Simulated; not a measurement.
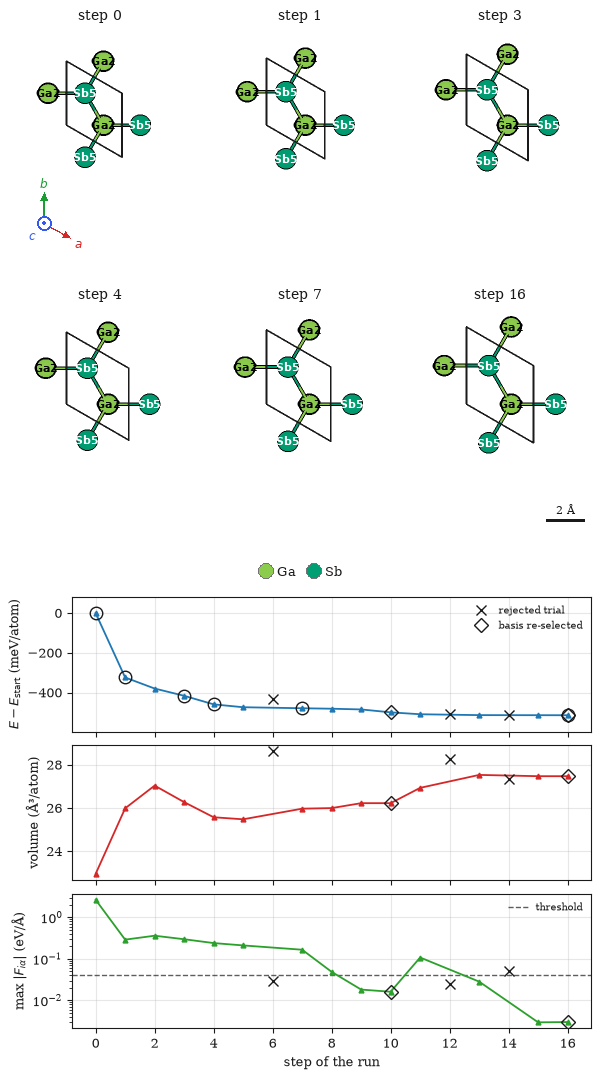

Frames of a relaxation of a crystal of GaSb₂ (built on the 2H molybdenite_194 type) (coarse preliminary run), marked on the history of the run. The picture is a ball-and-stick view of the cell of the calculation, seen along the c axis.

Case: 2H molybdenite type (P6_3/mmc, No. 194).

Level of theory: DFT PBE, scalar-relativistic, plane waves, PAW.

Input
```yaml
crystal:
  lattice:
    - [3.4450227159, 0.0, 0.0]
    - [-1.722511358, 2.9834771886, 0.0]
    - [0.0, 0.0, 13.3997256663]
  atoms:
    - { symbol: Ga, position: [0.3333333333, 0.6666666667, 0.25] }
    - { symbol: Ga, position: [0.6666666667, 0.3333333333, 0.75] }
    - { symbol: Sb, position: [0.3333333333, 0.6666666667, 0.6275] }
    - { symbol: Sb, position: [0.6666666667, 0.3333333333, 0.1275] }
    - { symbol: Sb, position: [0.3333333333, 0.6666666667, 0.8725] }
    - { symbol: Sb, position: [0.6666666667, 0.3333333333, 0.3725] }
basis:
  ecutwfc: 420
kpoints:
  mp_grid: { grid: [6, 6, 2] }
hamiltonian:
  xc: pbe
scf:
  occupations: { method: gaussian, width: 0.1 }
  lower_state_search: "off"
output:
  forces: true
  stress: true
  eigenvalues: true
relax:
  adjacent_minimum: "off"
  f_tol: 0.04
  max_steps: 70
  cell: { stress_tol: 0.4 }
```

Command:
```bash
dft run input.yaml --threads 1 --pin off --max-ram 2560MiB --backend cpu --events-out ev --progress --plain --runs-dir out
```

### What happens along the run?

The largest moves relative to the cell, 0.41 Å, are those of Sb3, Sb4, Sb5 and Sb6. Sb3 goes along −c. Ga stays in place. The drawn cell changes as follows: a = b 3.445 → 4.160 Å (+20.7 %), c 13.400 → 11.000 Å (−17.9 %); the volume changes by +19.7 %. Near-neighbour distances that change, for instance: Sb3–Sb6 3.954 → 3.115 Å, Ga1–Sb4 2.579 → 2.976 Å. New near contacts form: Sb3–Sb6 (3.95 → 3.11 Å), Sb4–Sb5 (3.95 → 3.11 Å). Among the angles between lasting bonds that change: Sb3–Ga2–Sb5 79.1° → 72.4°, Ga2–Sb5–Ga2 83.8° → 88.7°, Sb3–Ga2–Sb3 83.8° → 88.7°. The space group stays P6_3/mmc (No. 194). The energy falls by 514 meV per atom in 11 accepted moves (16 points after the start). The largest force component goes from 2.7 to 0.003 eV/Å. Pressure: 20.67 GPa at the start and −0.04 GPa at the end. The line search rejected the trial steps at points 6, 12, 14 of the run, counted from 0. The SCF was repeated twice at an unchanged geometry on a basis and grid sized afresh for the cell, which shifted the energy by 14.6 meV per atom at most. Energy changes below include the shifts from bases selected anew. From step 0 to 1: Sb atoms move most (0.14 Å), volume +13.2 %, energy −324 meV per atom. From step 1 to 3: Sb atoms move most (0.10 Å), volume +1.1 %, energy −92.2 meV per atom. From step 3 to 4: Sb atoms move most (0.07 Å), volume −2.7 %, energy −43.0 meV per atom. From step 4 to 7: Sb atoms move most (0.06 Å), volume +1.6 %, energy −19.6 meV per atom. From step 7 to 16: Sb atoms move most (0.08 Å), volume +5.8 %, energy −35.2 meV per atom.

The PBE cell relaxation behind this (6 atoms in its input) took 1.7 min on one thread of Intel Xeon Platinum 8375C (Ice Lake), with a peak memory of 0.52 GiB. The host was shared, and the program was a development build.
